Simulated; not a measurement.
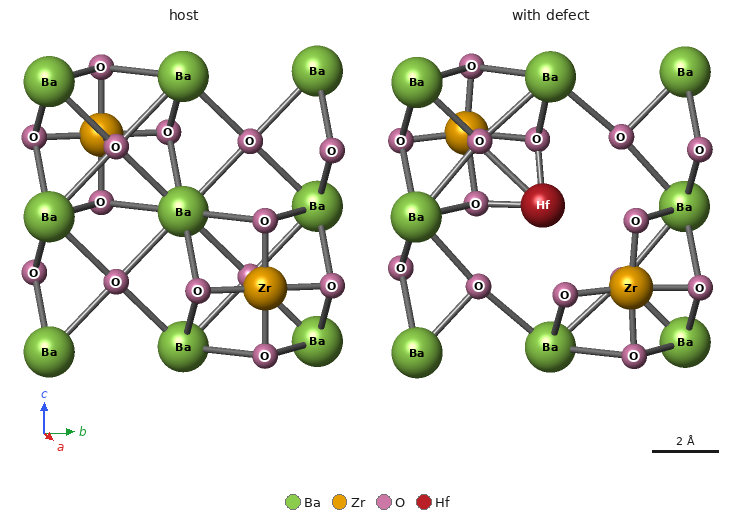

Left: perfect BaZrO3. Right: the same region with one point defect, after relaxing the atoms in a supercell of 40 sites. Style: ball-and-stick. Shown: the atoms within 6.0 Å of one point, in a slice 3.4 Å thick across the line of sight, slightly off an axis.

Computed with an electronic-structure code, DFT, PBEsol, PAW, plane waves. Settings: plane-wave cutoff 420 eV; k-point mesh 1 × 1 × 1; mesh shifted by (0.25, 0.25, 0.25); collinear spin. Fermi-Dirac smearing of 0.01 eV. A uniform background neutralises the charged cell. The axes drawn are those of the host's conventional cell.

Q: What kind of defect was made?

A: A barium atom is replaced by hafnium.

The charge state of the cell is +1.

Q: What does the relaxation do around it?

A: In the host the Ba atom has 12 O at 2.96 Å; the Hf atom ends with 4 O at 2.05 to 2.06 Å. Of the host's atoms, an oxygen atom moves furthest from its site, by 0.35 Å. The Hf atom itself moves about 1.05 Å from where it was put, the exact value depending on how a shift of the host is counted. The cell's net moment is 1.00 μB.

Limits of the set-up: the periodic images lie only 8.4 Å apart, so the values are limited by the cell's size; the cell is charged, on a uniform background, and energies carry no finite-size correction.

The PBEsol relaxation behind this (40 atoms in its input) took 16 s of wall time on one NVIDIA GB200 GPU, with 8 threads of Arm Neoverse V2. Command: `dft run in.yaml --threads 8 --pin off --max-ram 118750MiB --runs-dir r --events-out ev --progress --plain --backend cuda --devices 0, --max-vram 170GiB`. The machine was shared, so the time is rough. The program was a development build.
